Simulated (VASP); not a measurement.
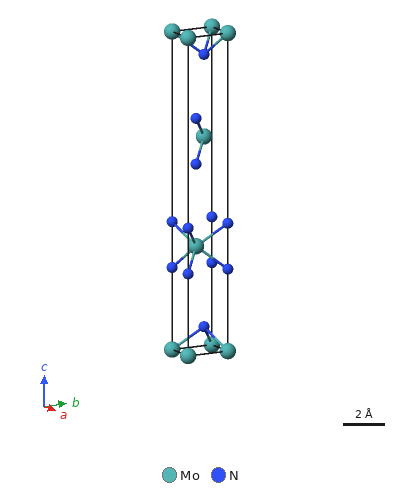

Figure 1. The structure (ball-and-stick view of the cell 3 times as large as that of the calculation, set on its symmetry axes, seen slightly off an axis). Near neighbours in the crystal (not all of them lie inside the picture): Mo has 6 N at 1.98 to 2.04 Å; N has 3 Mo at 1.98 to 2.04 Å.

# What a change does: single-point calculation on MoN2

System: MoN2 (R3m, 3 atoms in the cell).
Method of run A: Kohn-Sham DFT of a periodic cell, PBE with D3(BJ), VASP PAW PBE potentials, recommended, no spin polarisation (VASP 6.6.1).

INCAR, run A:
```
SYSTEM = MoN2
ALGO     = Normal         ! electronic algorithm
EDIFF    = 1E-7           ! SCF threshold, eV
ENCUT    = 520            ! plane-wave cutoff, eV
GGA      = PE             ! functional
ISIF     = 2              ! what is computed and relaxed
ISMEAR   = 0              ! smearing method
IVDW     = 12             ! dispersion correction
LASPH    = .TRUE.         ! aspherical terms in the spheres
LCHARG   = .FALSE.        ! write CHGCAR
LREAL    = .FALSE.        ! projectors in reciprocal space
LWAVE    = .FALSE.        ! write WAVECAR
NBANDS   = 19             ! bands
NELM     = 80             ! most SCF steps
PREC     = Accurate       ! precision mode
SIGMA    = 0.02           ! smearing width, eV
```

KPOINTS, run A:
```
k-points
0
G
  9 9 9
  0 0 0
```

POSCAR, run A:
```
MoN2
1.0
    1.4270000000      0.8238788300      5.3126666700
   -1.4270000000      0.8238788300      5.3126666700
    0.0000000000     -1.6477576700      5.3126666700
Mo N
1 2
Direct
    1.0000000000      0.0000000000      0.0000000000
    0.2580000000      0.2580000000      0.2580000000
    0.4020000000      0.4020000000      0.4020000000
```

Launched with:
```bash
cat potpaw_PBE.64/Mo_sv/POTCAR potpaw_PBE.64/N/POTCAR > POTCAR
mpirun -np 1 vasp_std > vasp.out
```

Hardware: 1 thread of Intel Xeon (Granite Rapids), 64 GiB of memory available, shared host.

OSZICAR and lines of OUTCAR (run A):
```
N       E                     dE             d eps       ncg     rms          rms(c)
DAV:   1     0.181778522978E+03    0.18178E+03   -0.13569E+04  3230   0.125E+03
DAV:   2    -0.254682142333E+02   -0.20725E+03   -0.20229E+03  3958   0.356E+02
DAV:   3    -0.323883737752E+02   -0.69202E+01   -0.68700E+01  3659   0.659E+01
DAV:   4    -0.324397742328E+02   -0.51400E-01   -0.51388E-01  3606   0.633E+00
DAV:   5    -0.324401518875E+02   -0.37765E-03   -0.37765E-03  3727   0.522E-01    0.457E+01
DAV:   6    -0.313272513683E+02    0.11129E+01   -0.11754E+02  3488   0.513E+01    0.175E+01
DAV:   7    -0.265562285530E+02    0.47710E+01   -0.51473E+01  3500   0.382E+01    0.132E+01
DAV:   8    -0.263375133718E+02    0.21872E+00   -0.95992E+00  3522   0.144E+01    0.687E+00
DAV:   9    -0.259587276367E+02    0.37879E+00   -0.37438E+00  3756   0.719E+00    0.224E+00
DAV:  10    -0.259415251067E+02    0.17203E-01   -0.23071E-01  3566   0.261E+00    0.583E-01
DAV:  11    -0.259395711124E+02    0.19540E-02   -0.25867E-02  3482   0.916E-01    0.328E-01
DAV:  12    -0.259393374170E+02    0.23370E-03   -0.30024E-03  3422   0.315E-01    0.113E-01
DAV:  13    -0.259393483457E+02   -0.10929E-04   -0.18889E-04  3512   0.108E-01    0.470E-02
DAV:  14    -0.259393512024E+02   -0.28566E-05   -0.47787E-05  3299   0.398E-02    0.134E-02
DAV:  15    -0.259393541223E+02   -0.29199E-05   -0.58593E-06  3431   0.149E-02    0.335E-03
DAV:  16    -0.259393543278E+02   -0.20551E-06   -0.85321E-07  3460   0.549E-03    0.122E-03
DAV:  17    -0.259393543407E+02   -0.12934E-07   -0.11452E-07  2625   0.226E-03
   1 F= -.26680839E+02 E0= -.26680534E+02  d E =-.609713E-03
[... from OUTCAR:]
  energy without entropy =      -25.93874463  energy(sigma->0) =      -25.93904948
 E-fermi :   5.2448     XC(G=0): -10.8727     alpha+bet :-12.9741
  external pressure =      137.50 kB  Pullay stress =        0.00 kB
  free  energy   TOTEN  =       -26.6808386849 eV
  energy  without entropy=      -26.6802289718  energy(sigma->0) =      -26.68053383
```

The input of run B differs as follows (lines with − go, lines with + come):
```diff
-ENCUT    = 520            ! plane-wave cutoff, eV
+ENCUT    = 300            ! plane-wave cutoff, eV
```

How does run B compare with run A?

The free energy of run B is 20.9 meV per atom lower, which measures how much it depends on this numerical setting. The pressure goes from 13.75 to −8.07 GPa. The largest force goes from 0.759 to 0.833 eV/Å. The lower cutoff gives the lower pressure, as an incomplete plane-wave basis does (Pulay stress). The number of SCF iterations is the same. The plane waves at Γ go from 1022.0 to 453.0. On the same kind of shared host run B took about 0.26 times as long.

OSZICAR and lines of OUTCAR (run B):
```
N       E                     dE             d eps       ncg     rms          rms(c)
DAV:   1     0.112321010266E+03    0.11232E+03   -0.10382E+04  3361   0.833E+02
DAV:   2    -0.279981589875E+02   -0.14032E+03   -0.13683E+03  3946   0.272E+02
DAV:   3    -0.317869741941E+02   -0.37888E+01   -0.37675E+01  3628   0.442E+01
DAV:   4    -0.318075007615E+02   -0.20527E-01   -0.20523E-01  3566   0.352E+00
DAV:   5    -0.318076349484E+02   -0.13419E-03   -0.13419E-03  3686   0.267E-01    0.455E+01
DAV:   6    -0.309273992004E+02    0.88024E+00   -0.10751E+02  3470   0.480E+01    0.165E+01
DAV:   7    -0.266136298980E+02    0.43138E+01   -0.45761E+01  3482   0.358E+01    0.135E+01
DAV:   8    -0.263996828754E+02    0.21395E+00   -0.93655E+00  3594   0.132E+01    0.683E+00
DAV:   9    -0.260133598349E+02    0.38632E+00   -0.35083E+00  3601   0.656E+00    0.207E+00
DAV:  10    -0.260039559088E+02    0.94039E-02   -0.20377E-01  3568   0.236E+00    0.554E-01
DAV:  11    -0.260022990451E+02    0.16569E-02   -0.20690E-02  3473   0.734E-01    0.287E-01
DAV:  12    -0.260021966078E+02    0.10244E-03   -0.19317E-03  3452   0.254E-01    0.103E-01
DAV:  13    -0.260021963993E+02    0.20848E-06   -0.19416E-04  3551   0.893E-02    0.438E-02
DAV:  14    -0.260021962806E+02    0.11869E-06   -0.37727E-05  3311   0.337E-02    0.142E-02
DAV:  15    -0.260021991777E+02   -0.28970E-05   -0.34281E-06  3374   0.117E-02    0.330E-03
DAV:  16    -0.260021994086E+02   -0.23096E-06   -0.37324E-07  3356   0.379E-03    0.101E-03
DAV:  17    -0.260021994505E+02   -0.41902E-07   -0.11613E-07  2667   0.194E-03
   1 F= -.26743684E+02 E0= -.26743419E+02  d E =-.529593E-03
[... from OUTCAR:]
  energy without entropy =      -26.00166986  energy(sigma->0) =      -26.00193465
 E-fermi :   5.2934     XC(G=0): -10.8863     alpha+bet :-12.9741
  external pressure =      -80.71 kB  Pullay stress =        0.00 kB
  free  energy   TOTEN  =       -26.7436837947 eV
  energy  without entropy=      -26.7431542019  energy(sigma->0) =      -26.74341900
```

The two runs side by side:

```csv
quantity,run A,run B
outcome,converged,converged
free energy per atom (eV),−8.8936,−8.9146
gap on the mesh (eV),0.00,0.00
pressure (GPa),13.75,−8.07
largest force (eV/Å),0.759,0.833
SCF iterations,17,17
irreducible k-points,85,85
plane waves at Γ,1022,453
```

Run times: of two timed runs behind this (PBE+D3(BJ) single point; inputs of 3 atoms), the shorter needed 24 s of wall time and the longer 94 s, on one MPI rank of Intel Xeon 6975P-C (Granite Rapids). The machines were shared, so the times are rough.
